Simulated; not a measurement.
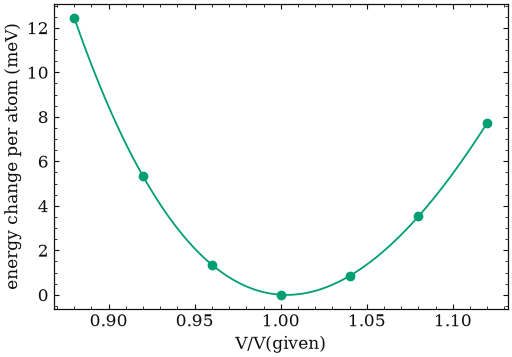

The figure shows the energy change per atom against V/V(given).

Calculation: plane-wave DFT, scalar-relativistic PAW made under PBE with cores redone for the functional, no dispersion; the given relaxed cell is scaled uniformly, energy at zero smearing counts from the unscaled cell, pressure at the given Fermi-Dirac smearing is positive in compression. Level: RPBE, no spin polarisation.

Q: For which of these solids was it computed?
A. Nb, P6_3/mmc (No. 194), 19.0 Å³/atom
B. Y, Pm-3m (No. 221), 36.7 Å³/atom
C. Cs, P6_3/mmc (No. 194), 131.4 Å³/atom

A: C, Cs: energy change per atom from 0.00 meV to 12.45 meV, V0 131.8 Å³/atom, B0 1.65 GPa. The others give: Nb, energy change per atom from 0 meV to 159 meV, V0 18.99 Å³/atom, B0 155 GPa; Y, energy change per atom from 0.00 meV to 42.10 meV, V0 36.41 Å³/atom, B0 24.9 GPa.

Run times: 21 timed runs behind this (RPBE equation of state) took 0.58 to 7.1 s of wall time each (median 3.6 s), on 2 threads of various Intel Xeon processors. The hosts were shared, and the program was a development build.
